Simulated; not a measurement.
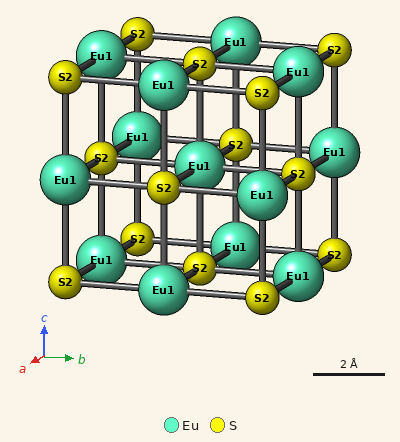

**Figure 1.** The structure as given in the input (ball-and-stick view of the cell 4 times as large as that of the calculation, set on its symmetry axes, seen slightly off an axis; atoms are numbered from 1 in the order of the input). An atom can appear more than once, as a periodic image. Near neighbours in the periodic cell (some may lie outside the picture): Eu has 6 S at 2.99 Å; S has 6 Eu at 2.99 Å.

## Run report: EuS, geometry relaxation (part 1 of 2)

The run: geometry relaxation of EuS (Fm-3m, 2 atoms in the cell). Method and program: DFT PBEsol, scalar-relativistic, plane waves, PAW, spin-polarised.

The structure was built on a prototype by a generator; it need not be a known phase. Figures and captions count atoms from 1; the log counts them from 0 in places.

## The input
```yaml
crystal:
  lattice:
    - [0.0, 2.98839729, 2.98839729]
    - [2.98839729, 0.0, 2.98839729]
    - [2.98839729, 2.98839729, 0.0]
  atoms:
    - { symbol: Eu, position: [0.5, 0.5, 0.5], spin: 7.43 }
    - { symbol: S, position: [0.0, 0.0, 0.0] }
basis:
  ecutwfc: 420
kpoints:
  mp_grid: { grid: [10, 10, 10] }
hamiltonian:
  xc: pbesol
scf:
  occupations: { method: gaussian, width: 0.05 }
  lower_state_search: "off"
output:
  forces: true
  stress: true
  eigenvalues: true
  populations: true
  hubbard: { sites: [{ species: Eu, l: f }] }
magnetization:
  spin_polarized: true
relax:
  adjacent_minimum: "off"
  f_tol: 0.005
  max_steps: 80
  cell: { stress_tol: 0.05 }
```

Command:
```bash
dft run input.yaml --threads 8 --pin off --max-ram 14336MiB --backend cpu --events-out ev --progress --plain --runs-dir out
```

## The program's output
```
Eu: projections on atomic orbitals take those of the free atom [Kr 4d10] 4f7 5s2 5p6 5d0 6s2, of charge +0.00 (hamiltonian.pseudopotentials.projection_atoms); the dataset's partial waves leave at most 1.0e-3 of an orbital's norm unspanned inside its sphere
Engine: dft, aarch64-unknown-linux-gnu
Pseudopotentials: kind: paw
Pseudopotential: Eu, paw, valence charge 17, recommended cutoff 420 eV (normal), Eu.paw
Pseudopotential: S, paw, valence charge 6, recommended cutoff 420 eV (normal), S.paw
Functional definition: PBEsol
  exchange = pbesol_x
  correlation = pbesol_c
Crystal: 2 atoms, lattice volume = 53.376 Å³
Basis set: ecut = 420 eV, 1037 PW (Γ), exchange–correlation on 60×60×60 points (8 copies of the dense FFT grid, shifted against one another)
Bands: 20, of which v1, the nominal top of the filled ones, is band 12 counted from 1 (11 counted from 0)
Symmetry: 48 space group operations
Space group: Fm-3m (ITA 225), of the structure as read, at distance tolerance 3.8e-5 Å
Magnetic group: BNS 225.116 (UNI 1618), of the structure as read, at distance tolerance 3.8e-5 Å
k-points: 47 of 1000
Non-local potential: Eu, projectors of the file, l = 0: 3, l = 1: 2, l = 2: 2, l = 3: 3
Non-local potential: S, projectors of the file, l = 0: 2, l = 1: 2, l = 2: 2
PAW form: soft (Blöchl's): semilocal exchange-correlation on the pseudo side does not see the compensation charge
PAW frozen core: Eu, regenerated for the run's functional, and the local potential with it (the file was generated under x = pbe(κ = 0.804, μ = 0.2195149727645171), c = pbe(β = 0.06672455060314922))
PAW frozen core: S, regenerated for the run's functional, and the local potential with it (the file was generated under x = pbe(κ = 0.804, μ = 0.2195149727645171), c = pbe(β = 0.06672455060314922))
PAW one-centre angular grid: Eu, 590 points (default); XC on 64 Gauss nodes
PAW one-centre angular grid: S, 110 points (default); XC on 64 Gauss nodes
Initial density: superposition of atomic densities (chi_scale 0.1, normalization cell)
Starting moments: Σ|m| = 7.43 μB on 1 of 2 sites
Initial wavefunctions: pseudopotential atomic-orbital guess
Functional: x = pbesol(κ = 0.804, μ = 0.12345679012345678), c = pbesol(β = 0.046)
SCF iter   1: F=—  HF=-9551.769733 eV  |F-HF|=—  |Δ(HF+E_count)|=         —  Δρ=2.69e-1 (↑2.69e-1 ↓2.01e-1)  dr2=2.72e0  dr2_m=2.69e1  M=7.000 μB ∫|m|=7.268 μB  β_m=1.00  ethr=3.10e-3  ⟨swp⟩=5.8  Hψ=9522  notcnv=0
preconditioner: auto → none  [insulator: Δε(μ)=0.371 eV  Ē_g=11.240 eV  σ=0.050 eV  W_gap=1.00  n_scr=14 (ndim 8)  ℏωp=23.3 eV  f_vac=0.000  D(μ)=0.00/eV (n_scr^D=0)  ε∞_Penn≈5.3]
SCF iter   2: F=—  HF=-9545.963443 eV  |F-HF|=—  |Δ(HF+E_count)|=    5.81e0  Δρ=2.12e-2 (↑1.12e-2 ↓2.12e-2)  dr2=5.05e-1  dr2_m=3.63e-2  M=6.856 μB ∫|m|=7.005 μB  β_m=0.30  ethr=3.10e-3  ⟨swp⟩=3.5  Hψ=5571  notcnv=0  defer=132
preconditioner: auto → Kerker (q_TF=auto, 2.371 Å⁻¹)  [metal: Δε(μ)=0.014 eV  Ē_g=11.256 eV  σ=0.050 eV  W_gap=0.15  n_scr=14 (ndim 8)  ℏωp=23.3 eV  f_vac=0.000  D(μ)=2.62/eV (n_scr^D=26)]
spin=Collinear: Kerker preconditioning applied to the charge; magnetization (m = ρ↑ − ρ↓) channel mixes plain (no charge-response kernel on spin).
SCF iter   3: F=—  HF=-9549.939001 eV  |F-HF|=—  |Δ(HF+E_count)|=    3.98e0  Δρ=3.63e-2 (↑3.63e-2 ↓9.96e-3)  dr2=4.42e-1  dr2_m=2.26e-1  M=7.000 μB ∫|m|=7.156 μB  β_m=1.00  ethr=2.19e-3  ⟨swp⟩=2.7  Hψ=3788  notcnv=0  defer=122
SCF iter   4: F=—  HF=-9551.305399 eV  |F-HF|=—  |Δ(HF+E_count)|=    1.37e0  Δρ=4.08e-2 (↑4.08e-2 ↓3.04e-3)  dr2=8.03e-1  dr2_m=2.07e-1  M=6.802 μB ∫|m|=6.923 μB  β_m=0.30  ethr=1.92e-3  ⟨swp⟩=3.4  Hψ=4688  notcnv=0  defer=122
SCF iter   5: F=—  HF=-9552.569864 eV  |F-HF|=—  |Δ(HF+E_count)|=    1.26e0  Δρ=1.66e-2 (↑1.66e-2 ↓3.83e-3)  dr2=1.50e-1  dr2_m=3.02e-2  M=7.000 μB ∫|m|=7.141 μB  β_m=1.00  ethr=1.92e-3  ⟨swp⟩=2.7  Hψ=4090  notcnv=0  defer=115
SCF iter   6: F=—  HF=-9553.229812 eV  |F-HF|=—  |Δ(HF+E_count)|=   6.60e-1  Δρ=1.68e-2 (↑1.68e-2 ↓3.88e-3)  dr2=1.82e-1  dr2_m=2.46e-2  M=7.000 μB ∫|m|=7.140 μB  β_m=1.00  ethr=6.50e-4  ⟨swp⟩=2.0  Hψ=3294  notcnv=0  defer=119
SCF iter   7: F=—  HF=-9553.504284 eV  |F-HF|=—  |Δ(HF+E_count)|=   2.74e-1  Δρ=5.38e-3 (↑5.38e-3 ↓2.34e-3)  dr2=2.12e-2  dr2_m=2.63e-3  M=6.991 μB ∫|m|=7.119 μB  β_m=1.00  ethr=6.50e-4  ⟨swp⟩=2.7  Hψ=3443  notcnv=0  defer=119
SCF iter   8: F=—  HF=-9553.618279 eV  |F-HF|=—  |Δ(HF+E_count)|=   1.14e-1  Δρ=1.07e-3 (↑9.11e-4 ↓1.07e-3)  dr2=7.13e-4  dr2_m=2.45e-4  M=6.986 μB ∫|m|=7.117 μB  β_m=0.30  ethr=9.22e-5  ⟨swp⟩=2.3  Hψ=4141  notcnv=0  defer=118
Mixer restart at iter 8: flushing history
spin-set hold released at iteration 8 (site moments contracting): the magnetisation degrees of freedom join the quasi-Newton model from the next iteration; the mixer history was flushed
SCF iter   9: F=—  HF=-9553.664042 eV  |F-HF|=—  |Δ(HF+E_count)|=   4.58e-2  Δρ=1.08e-3 (↑6.77e-4 ↓1.08e-3)  dr2=1.87e-4  dr2_m=3.31e-4  M=6.986 μB ∫|m|=7.117 μB  β_m=0.62  ethr=3.10e-6  ⟨swp⟩=2.2  Hψ=2950  notcnv=0  defer=118
SCF iter  10: F=—  HF=-9553.709936 eV  |F-HF|=—  |Δ(HF+E_count)|=   4.59e-2  Δρ=5.06e-4 (↑4.10e-4 ↓5.06e-4)  dr2=2.98e-4  dr2_m=2.79e-5  M=6.989 μB ∫|m|=7.125 μB  β_m=0.62  ethr=8.13e-7  ⟨swp⟩=3.2  Hψ=4116  notcnv=0  defer=118
SCF iter  11: F=—  HF=-9553.710180 eV  |F-HF|=—  |Δ(HF+E_count)|=   2.43e-4  Δρ=1.64e-3 (↑1.64e-3 ↓2.26e-4)  dr2=8.87e-4  dr2_m=4.21e-4  M=6.985 μB ∫|m|=7.120 μB  β_m=0.55  ethr=8.13e-7  ⟨swp⟩=2.2  Hψ=3352  notcnv=0  defer=118
SCF iter  12: F=—  HF=-9553.710060 eV  |F-HF|=—  |Δ(HF+E_count)|=   1.20e-4  Δρ=3.71e-4 (↑3.71e-4 ↓1.12e-4)  dr2=3.32e-5  dr2_m=2.73e-5  M=6.987 μB ∫|m|=7.124 μB  β_m=0.77  ethr=8.13e-7  ⟨swp⟩=2.1  Hψ=2927  notcnv=0  defer=118
SCF iter  13: F=—  HF=-9553.710066 eV  |F-HF|=—  |Δ(HF+E_count)|=   6.08e-6  Δρ=2.27e-5 (↑2.27e-5 ↓1.51e-5)  dr2=9.56e-8  dr2_m=1.42e-7  M=6.988 μB ∫|m|=7.125 μB  β_m=0.84  ethr=1.44e-7  ⟨swp⟩=2.3  Hψ=2518  notcnv=0  defer=118
SCF iter  14: F=—  HF=-9553.710066 eV  |F-HF|=—  |Δ(HF+E_count)|=   4.01e-7  Δρ=1.58e-5 (↑1.58e-5 ↓6.72e-6)  dr2=1.32e-7  dr2_m=3.43e-8  M=6.988 μB ∫|m|=7.126 μB  β_m=0.92  ethr=4.16e-10  ⟨swp⟩=10.9  Hψ=9847  notcnv=0
iter 15 did not close the SCF: its close was put off until two iterations running show no level that it waits for move by more than its bar (scf_convergence_deferred on its scf_iter line)
SCF iter  15: F=-9553.710066 eV  HF=-9553.710066 eV  |F-HF|=3.97e-9  |Δ(HF+E_count)|=   5.83e-8  Δρ=2.61e-6 (↑2.61e-6 ↓1.45e-6)  dr2=3.10e-9  dr2_m=1.29e-9  M=6.988 μB ∫|m|=7.126 μB  β_m=0.96  ethr=4.16e-10  ⟨swp⟩=2.8  Hψ=6246  notcnv=0
SCF iter  16: F=-9553.710066 eV  HF=-9553.710066 eV  |F-HF|=1.62e-10  |Δ(HF+E_count)|=   5.05e-9  Δρ=5.14e-7 (↑5.14e-7 ↓4.67e-7)  dr2=4.76e-10  dr2_m=2.59e-11  M=6.988 μB ∫|m|=7.126 μB  ethr=1.35e-11  ⟨swp⟩=1.5  Hψ=5317  notcnv=0
SCF 1 converged in 16 iterations: F = -9553.710066 eV  dr2 = 4.76e-10
  greatest PAW one-centre occupation: 1.000 electrons in one spin orbital (limit 2), on the Eu atom at site 0 (counted from 0), in its partial waves of l = 0
relax step   1: F+E_penalty+E_count = -9553.71006613 eV  Δ(F+E_penalty+E_count) = +0.000e0 eV  max|allowed force component| = 1.480e-28 eV/Å  Δτ_max = 0.0000 Å  P = -5.782 GPa  Ω = 53.376 Å³  (16 SCF iters, dr2 threshold 1.00e-7 eV, accepted)
Crystal: 2 atoms, lattice volume = 45.944 Å³
Basis set: ecut = 420 eV, 893 PW (Γ), exchange–correlation on 60×60×60 points (8 copies of the dense FFT grid, shifted against one another)
Initial density: handed on by an earlier stage of this run
Starting moments: Σ|m| = 7.43 μB on 1 of 2 sites; this step starts from the density that it was given
Initial wavefunctions: those handed on with the density
iter 1 solved again at ethr=6.07e-4 eV; its pass at ethr=3.10e-3 eV (dr2=1.40e-1 eV) is discarded
SCF iter   1: F=—  HF=-9553.731623 eV  |F-HF|=—  |Δ(HF+E_count)|=         —  Δρ=2.09e-2 (↑1.46e-2 ↓2.09e-2)  dr2=1.42e-1  dr2_m=8.76e-2  M=6.882 μB ∫|m|=7.022 μB  β_m=0.30  ethr=6.07e-4  ⟨swp⟩=1.0  Hψ=11460  notcnv=0
preconditioner: auto → Kerker (q_TF=auto, 2.431 Å⁻¹)  [metal: Δε(μ)=0.012 eV  Ē_g=11.994 eV  σ=0.050 eV  W_gap=0.14  n_scr=14 (ndim 8)  ℏωp=25.1 eV  f_vac=0.000  D(μ)=1.68/eV (n_scr^D=14)]
spin=Collinear: Kerker preconditioning applied to the charge; magnetization (m = ρ↑ − ρ↓) channel mixes plain (no charge-response kernel on spin).
SCF iter   2: F=—  HF=-9553.777742 eV  |F-HF|=—  |Δ(HF+E_count)|=   4.61e-2  Δρ=2.17e-2 (↑2.17e-2 ↓1.50e-2)  dr2=2.78e-2  dr2_m=1.41e-1  M=6.963 μB ∫|m|=7.111 μB  β_m=0.31  ethr=6.07e-4  ⟨swp⟩=2.2  Hψ=3351  notcnv=0
SCF iter   3: F=—  HF=-9553.799719 eV  |F-HF|=—  |Δ(HF+E_count)|=   2.20e-2  Δρ=1.17e-2 (↑9.77e-3 ↓1.17e-2)  dr2=4.68e-3  dr2_m=4.64e-2  M=6.933 μB ∫|m|=7.074 μB  β_m=0.46  ethr=1.21e-4  ⟨swp⟩=2.0  Hψ=3684  notcnv=0  defer=38
SCF iter   4: F=—  HF=-9553.833949 eV  |F-HF|=—  |Δ(HF+E_count)|=   3.42e-2  Δρ=3.86e-3 (↑3.17e-3 ↓3.86e-3)  dr2=6.43e-4  dr2_m=4.97e-3  M=6.931 μB ∫|m|=7.067 μB  β_m=0.62  ethr=2.03e-5  ⟨swp⟩=2.0  Hψ=3678  notcnv=0  defer=38
SCF iter   5: F=—  HF=-9553.838099 eV  |F-HF|=—  |Δ(HF+E_count)|=   4.15e-3  Δρ=6.10e-4 (↑5.91e-4 ↓6.10e-4)  dr2=2.61e-5  dr2_m=1.45e-4  M=6.928 μB ∫|m|=7.061 μB  β_m=0.69  ethr=2.79e-6  ⟨swp⟩=2.0  Hψ=2915  notcnv=0  defer=38
SCF iter   6: F=—  HF=-9553.838215 eV  |F-HF|=—  |Δ(HF+E_count)|=   1.15e-4  Δρ=2.82e-4 (↑2.82e-4 ↓6.26e-5)  dr2=2.72e-5  dr2_m=1.04e-5  M=6.927 μB ∫|m|=7.059 μB  β_m=0.84  ethr=1.13e-7  ⟨swp⟩=2.0  Hψ=2909  notcnv=0  defer=38
SCF iter   7: F=—  HF=-9553.838216 eV  |F-HF|=—  |Δ(HF+E_count)|=   1.06e-6  Δρ=2.09e-5 (↑2.09e-5 ↓1.44e-5)  dr2=3.46e-7  dr2_m=5.88e-8  M=6.926 μB ∫|m|=7.057 μB  β_m=0.85  ethr=1.13e-7  ⟨swp⟩=2.2  Hψ=2445  notcnv=0  defer=38
SCF iter   8: F=—  HF=-9553.838216 eV  |F-HF|=—  |Δ(HF+E_count)|=   3.24e-7  Δρ=4.51e-5 (↑4.51e-5 ↓7.03e-6)  dr2=6.88e-7  dr2_m=2.17e-7  M=6.926 μB ∫|m|=7.057 μB  β_m=0.85  ethr=8.70e-10  ⟨swp⟩=7.3  Hψ=8182  notcnv=0
iter 9 did not close the SCF: its close was put off until two iterations running show no level that it waits for move by more than its bar (scf_convergence_deferred on its scf_iter line)
SCF iter   9: F=-9553.838216 eV  HF=-9553.838216 eV  |F-HF|=1.04e-9  |Δ(HF+E_count)|=   1.84e-8  Δρ=3.77e-6 (↑3.77e-6 ↓1.70e-6)  dr2=7.69e-9  dr2_m=1.85e-9  M=6.926 μB ∫|m|=7.057 μB  β_m=0.92  ethr=8.70e-10  ⟨swp⟩=2.8  Hψ=6201  notcnv=0
SCF iter  10: F=-9553.838216 eV  HF=-9553.838216 eV  |F-HF|=9.24e-10  |Δ(HF+E_count)|=   3.16e-9  Δρ=1.84e-6 (↑1.84e-6 ↓6.62e-7)  dr2=1.56e-9  dr2_m=4.27e-10  M=6.926 μB ∫|m|=7.057 μB  ethr=3.34e-11  ⟨swp⟩=1.3  Hψ=4635  notcnv=0
SCF 2 converged in 10 iterations: F = -9553.838216 eV  dr2 = 1.56e-9
relax step   2: F+E_penalty+E_count = -9553.83821616 eV  Δ(F+E_penalty+E_count) = -1.282e-1 eV  max|allowed force component| = 1.913e-29 eV/Å  Δτ_max = 0.0000 Å  P = +1.461 GPa  Ω = 45.944 Å³  energy of the carried Pulay correction = +3.050e-3 eV  (10 SCF iters, dr2 threshold 2.00e-7 eV, accepted)
Crystal: 2 atoms, lattice volume = 47.271 Å³
Basis set: ecut = 420 eV, 941 PW (Γ), exchange–correlation on 60×60×60 points (8 copies of the dense FFT grid, shifted against one another)
iter 1 solved again at ethr=2.38e-5 eV; its pass at ethr=3.10e-3 eV (dr2=5.48e-3 eV) is discarded
SCF iter   1: F=—  HF=-9553.838369 eV  |F-HF|=—  |Δ(HF+E_count)|=         —  Δρ=4.09e-3 (↑2.87e-3 ↓4.09e-3)  dr2=5.60e-3  dr2_m=3.46e-3  M=6.934 μB ∫|m|=7.067 μB  β_m=0.30  ethr=2.38e-5  ⟨swp⟩=1.3  Hψ=10759  notcnv=0
preconditioner: auto → Kerker (q_TF=auto, 2.420 Å⁻¹)  [metal: Δε(μ)=0.045 eV  Ē_g=11.894 eV  σ=0.050 eV  W_gap=0.45  n_scr=14 (ndim 8)  ℏωp=24.7 eV  f_vac=0.000  D(μ)=0.88/eV (n_scr^D=0)]
spin=Collinear: Kerker preconditioning applied to the charge; magnetization (m = ρ↑ − ρ↓) channel mixes plain (no charge-response kernel on spin).
SCF iter   2: F=—  HF=-9553.839593 eV  |F-HF|=—  |Δ(HF+E_count)|=   1.22e-3  Δρ=3.39e-3 (↑3.39e-3 ↓2.96e-3)  dr2=2.02e-4  dr2_m=4.33e-3  M=6.933 μB ∫|m|=7.062 μB  β_m=0.33  ethr=2.38e-5  ⟨swp⟩=2.0  Hψ=3218  notcnv=0
SCF iter   3: F=—  HF=-9553.840764 eV  |F-HF|=—  |Δ(HF+E_count)|=   1.17e-3  Δρ=2.14e-3 (↑1.80e-3 ↓2.14e-3)  dr2=1.53e-4  dr2_m=1.62e-3  M=6.934 μB ∫|m|=7.064 μB  β_m=0.44  ethr=8.79e-7  ⟨swp⟩=2.0  Hψ=3418  notcnv=0
SCF iter   4: F=—  HF=-9553.841965 eV  |F-HF|=—  |Δ(HF+E_count)|=   1.20e-3  Δρ=6.26e-4 (↑6.26e-4 ↓5.26e-4)  dr2=1.33e-5  dr2_m=1.42e-4  M=6.934 μB ∫|m|=7.065 μB  β_m=0.78  ethr=6.66e-7  ⟨swp⟩=2.0  Hψ=2948  notcnv=0
SCF iter   5: F=—  HF=-9553.842041 eV  |F-HF|=—  |Δ(HF+E_count)|=   7.63e-5  Δρ=7.02e-5 (↑7.02e-5 ↓2.01e-5)  dr2=2.89e-6  dr2_m=5.42e-7  M=6.934 μB ∫|m|=7.066 μB  β_m=0.86  ethr=5.78e-8  ⟨swp⟩=2.0  Hψ=2960  notcnv=0
SCF iter   6: F=-9553.842041 eV  HF=-9553.842041 eV  |F-HF|=3.46e-8  |Δ(HF+E_count)|=   1.18e-7  Δρ=8.50e-6 (↑8.12e-6 ↓8.50e-6)  dr2=1.88e-7  dr2_m=2.55e-9  M=6.934 μB ∫|m|=7.067 μB  ethr=8.70e-10  ⟨swp⟩=3.9  Hψ=7742  notcnv=0
SCF 3 converged in 6 iterations: F = -9553.842041 eV  dr2 = 1.88e-7
relax step   3: F+E_penalty+E_count = -9553.84204109 eV  Δ(F+E_penalty+E_count) = -3.825e-3 eV  max|allowed force component| = 1.818e-29 eV/Å  Δτ_max = 0.0000 Å  P = -0.364 GPa  Ω = 47.271 Å³  energy of the carried Pulay correction = +2.447e-3 eV  (6 SCF iters, dr2 threshold 2.00e-7 eV, accepted)
Crystal: 2 atoms, lattice volume = 47.000 Å³
iter 1 solved again at ethr=6.59e-7 eV; its pass at ethr=3.10e-3 eV (dr2=1.52e-4 eV) is discarded
```

Cost: the PBEsol cell relaxation behind this (2 atoms in its input) took 5.2 s of wall time on 8 threads of Arm Neoverse V1, with a peak memory of 0.45 GiB. The host was shared, so the time is rough. The program was a development build.
